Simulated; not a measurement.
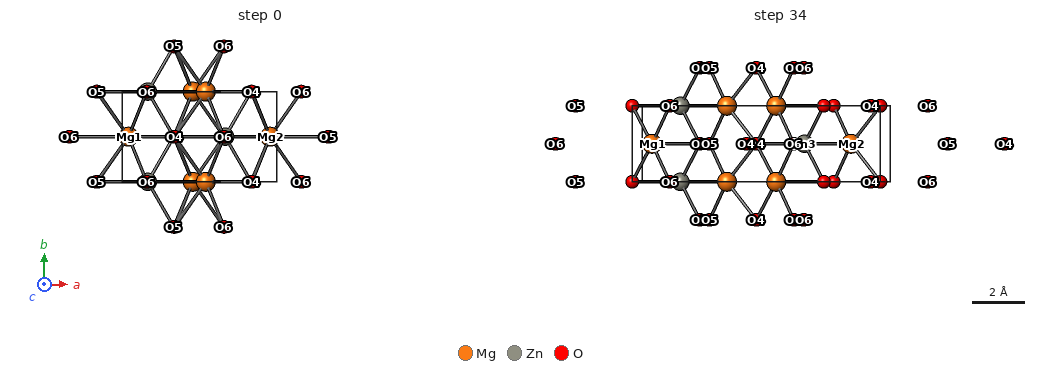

The structure of a crystal of Mg₂ZnO₃ (built on the Ca2ZnGa3-8 type type) before (left) and after (right) a relaxation, at one scale.

The picture is a ball-and-stick view of the conventional cell (2 times the calculation's cell), seen along the c axis. Lengths and directions refer to the drawn axes.

Level of theory: DFT, PBEsol, plane waves, PAW. Set-up: plane-wave cutoff 420 eV; k-point mesh 8 × 8 × 6; occupations fermi dirac; smearing width 0.03 eV; no spin polarisation; cell and atoms relaxed; force threshold 0.01 eV/Å; at most 120 steps.

Q: Summarise the run.

A: After 27 accepted moves (34 points after the start) the energy has fallen by 1711 meV per atom. Largest force component: 6.1 eV/Å at the start, 0.00062 eV/Å at the end. Pressure: 20.20 GPa at the start and 0.00 GPa at the end. The line search rejected the trial step at point 27 of the run, counted from 0. At 6 points the geometry stayed and the basis and grid were re-selected for the new cell (energy shift of 98.3 meV per atom at most each time). O4 moves most relative to the cell: 1.34 Å along [3 0 2]. Largest moves by element: O 1.34 Å, Mg 1.12 Å, Zn 0.52 Å. The drawn cell changes as follows: a 8.221 → 11.078 Å (+34.8 %), b 3.474 → 2.928 Å (−15.7 %), c 5.703 → 5.247 Å (−8.0 %), β 133.6° → 124.5°; the volume changes by +18.9 %. Some distances before and after: Mg2–O4 2.530 → 6.212 Å, Mg2–O6 2.381 → 3.813 Å, Mg1–O6 2.531 → 3.937 Å, Mg2–O5 2.510 → 3.887 Å. Near contacts open: Mg1–O4 (2.50 → 3.81 Å), Mg1–O5 (2.40 → 3.72 Å), Mg2–O4 (2.53 → 6.21 Å), Mg2–O5 (2.51 → 3.89 Å). Bond angles that change, for instance: Mg2–O4–Zn3 61.5° → 107.1°, Mg2–O5–Zn3 137.5° → 175.0°, O5–Zn3–O6 91.5° → 125.6°. The space group stays Cm (No. 8). Cost: 6.2 min on 2 threads of Arm Neoverse V1, with other jobs on the host, peak memory 0.56 GiB.
